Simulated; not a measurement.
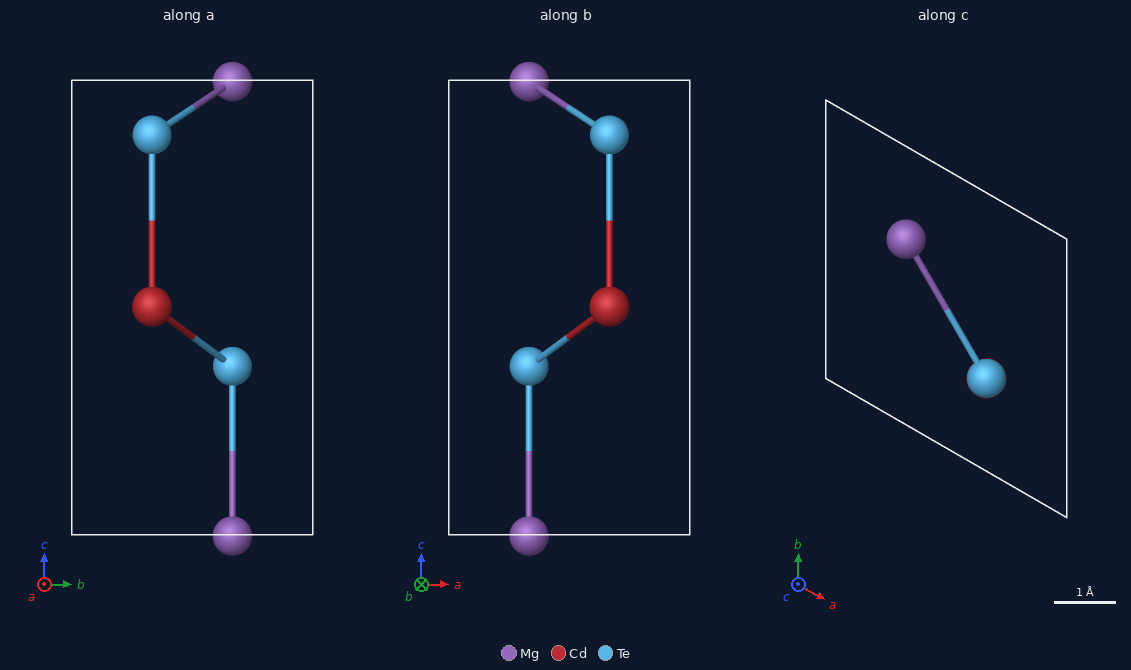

A ball-and-stick rendering, viewed along the a axis, along the b axis and along the c axis. The parallelepiped is the conventional unit cell.

Lattice parameters: a = 4.6070 Å, b = 4.6070 Å, c = 7.5190 Å, α = 90.000°, β = 90.000°, γ = 120.000°.

> Put the structure into a CIF with its space group and independent sites, with free fractional coordinates to two decimals.

```cif
data_structure
_symmetry_space_group_name_H-M 'P 3 m 1'
_symmetry_Int_Tables_number 156
_cell_length_a 4.6070
_cell_length_b 4.6070
_cell_length_c 7.5190
_cell_angle_alpha 90.000
_cell_angle_beta 90.000
_cell_angle_gamma 120.000
_cell_volume 138.20
loop_
_atom_site_label
_atom_site_type_symbol
_atom_site_symmetry_multiplicity
_atom_site_Wyckoff_symbol
_atom_site_fract_x
_atom_site_fract_y
_atom_site_fract_z
_atom_site_occupancy
Mg1 Mg 1 b 0.3333 0.6667 0.00 1
Cd1 Cd 1 c 0.6667 0.3333 0.50 1
Te1 Te 1 b 0.3333 0.6667 0.37 1
Te2 Te 1 c 0.6667 0.3333 0.88 1
```

The cell started as a structure type filled with these elements by a generator (whether the compound takes this form wasn't checked). Earlier steps of the study may have refined or changed the cell and positions. It went into a calculation with the program.

Run time: the HSE06 single point behind this (4 atoms in its input) took 38 s (wall time) on 4 threads of Arm Neoverse V2. The command was `dft run input.yaml --threads 4 --pin off --max-ram 3686MiB --backend cpu --events-out ev --progress --plain --runs-dir out`. The host was shared with other jobs. The program was a development build.
